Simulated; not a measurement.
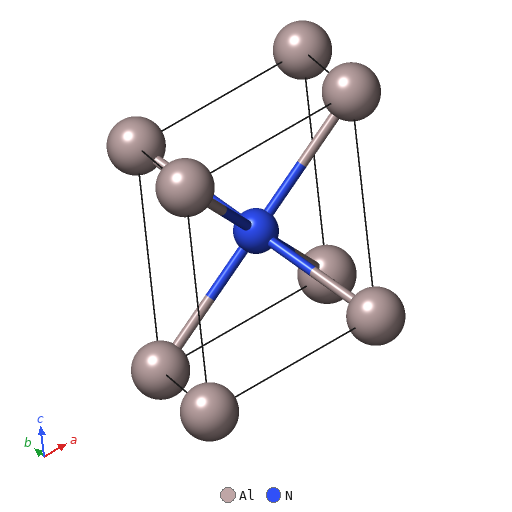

System: AlN, space group Fm-3m (No. 225) (cell built by us, not taken from a database). The picture shows the cell.

The given structure:
```xyz
2
Lattice="0.0000 2.0148 2.0148 2.0148 0.0000 2.0148 2.0148 2.0148 0.0000" Properties=species:S:1:pos:R:3 pbc="T T T"
Al    0.0000    0.0000    0.0000
N     2.0148    2.0148    2.0148
```

How it was computed, with an electronic-structure code: elastic stress-strain coefficients at zero temperature from small strains of the given cell, Voigt order xx yy zz yz xz xy, Cartesian axes of the cell vectors; plane waves with PAW datasets, Γ-centred k mesh. Level: HSE06, no spin polarisation.

- wave cutoff: 420 eV
- k mesh: 8×8×8
- occupations: fixed
- ions: relaxed
- strain amplitude: 0.002

Predict the Young's modulus as a function of direction in the xy, xz and yz planes.

Over all directions E runs from 380 to 721 GPa, a ratio of 1.89. E is 380 GPa along x, y and z alike, and 721 GPa along the body diagonal x + y + z. The Hill averages are K = 282 GPa and G = 242 GPa, Poisson's ratio 0.17; K/G = 1.16.

Stiffness matrix C (GPa), Voigt order:
```tsv
	xx	yy	zz	yz	xz	xy
xx	480.9	182.5	182.5	0.0	0.0	0.0
yy	182.5	480.9	182.5	0.0	0.0	0.0
zz	182.5	182.5	480.9	0.0	0.0	0.0
yz	0.0	0.0	0.0	335.6	0.0	0.0
xz	0.0	0.0	0.0	0.0	335.6	0.0
xy	0.0	0.0	0.0	0.0	0.0	335.6
```

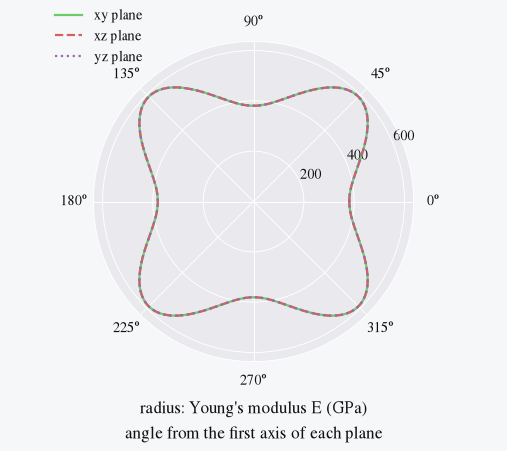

Cost: the HSE06 elastic-constant run behind this (2 atoms in its input) needed 17 s of wall time on 4 threads of Intel Xeon 6975P-C (Granite Rapids), with a peak memory of 1 GiB. Command: `dft run input.yaml --threads 4 --pin off --max-ram 12288MiB --backend cpu --events-out ev --progress --plain --runs-dir out`. The host was shared, and the program was a development build.
